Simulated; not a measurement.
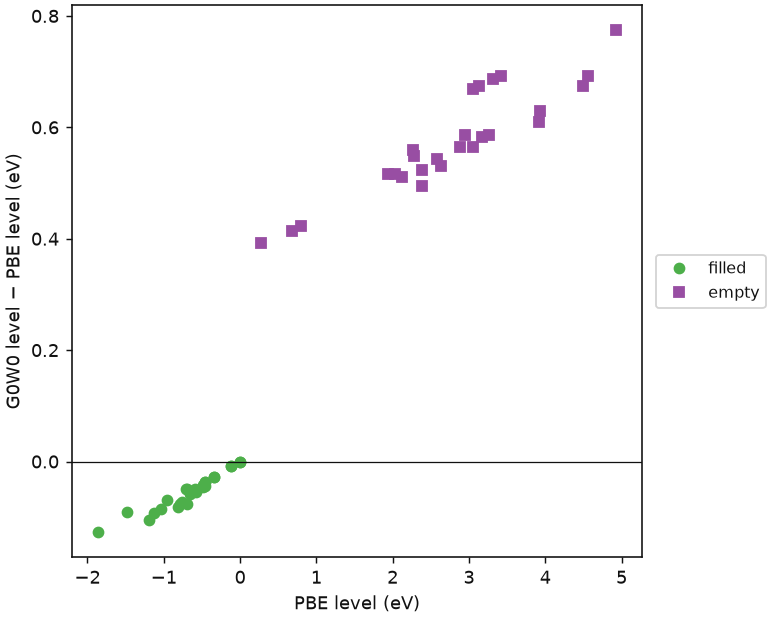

Change of each level from PBE to G0W0 against its PBE energy, both sets counted from their own valence top.

System: SrHfN₂, space group R-3m (No. 166), 4 atoms in the primitive cell, relaxed with r2SCAN; a = 3.341 Å, c = 17.711 Å (hexagonal axes). Starting point: PBE, built-in PAW set, no spin polarisation, no spin-orbit coupling, 6×6×6 k mesh, 420 eV cutoff, fixed occupations. Many-body step: G0W0 with empty bands 170, screening cutoff 120 eV and frequency treatment contour deformation.

What does G0W0 do to the gap?

Answer. Over the k points that were corrected, the smallest gap goes from 0.28 eV in PBE (Γ to F) to 0.67 eV in G0W0 (Γ to F), a change of +0.39 eV.

Is the correction a rigid shift of the empty levels?

Answer. Counted from the valence top, the lowest empty level moves by +0.39 eV at F, +0.52 eV at Γ and +0.56 eV at L; over the 13 points that were corrected the shifts run from +0.39 to +0.59 eV: a spread of 0.20 eV on a mean of 0.51 eV, so one scissor shift doesn't describe this level. Only two empty levels a point were corrected, so a higher one could drop under them. The top filled level also moves against the valence top, by −0.11 eV at L.

Is the valence band stretched or squeezed?

Answer. Down to 1.9 eV under the top, the filled levels drop by about 0.07 eV more for each eV of depth, so the valence band is stretched by about 7 %.

| k point | PBE direct gap (eV) | G0W0 direct gap (eV) |
| --- | --- | --- |
| F | 0.86 | 1.31 |
| Γ | 2.38 | 2.90 |
| L | 3.47 | 4.13 |

The GW screening of so narrow a gap isn't settled on this k mesh. Spin-orbit coupling is left out, which matters for Hf. The k mesh is thin for GW. The cell was built by a generator and needn't be a form met in nature. Bands, cutoffs and mesh are finite, so these values aren't at the basis limit.

Run time: the run behind this (4 atoms in its input) needed 11 min of wall time on 2 threads of Arm Neoverse V2, with a peak memory of 0.7 GiB. Launch command: `dft run input.yaml --threads 2 --pin off --max-ram 2211MiB --backend cpu --events-out ev --progress --plain --runs-dir out`. The host was shared, and the program was a development build.
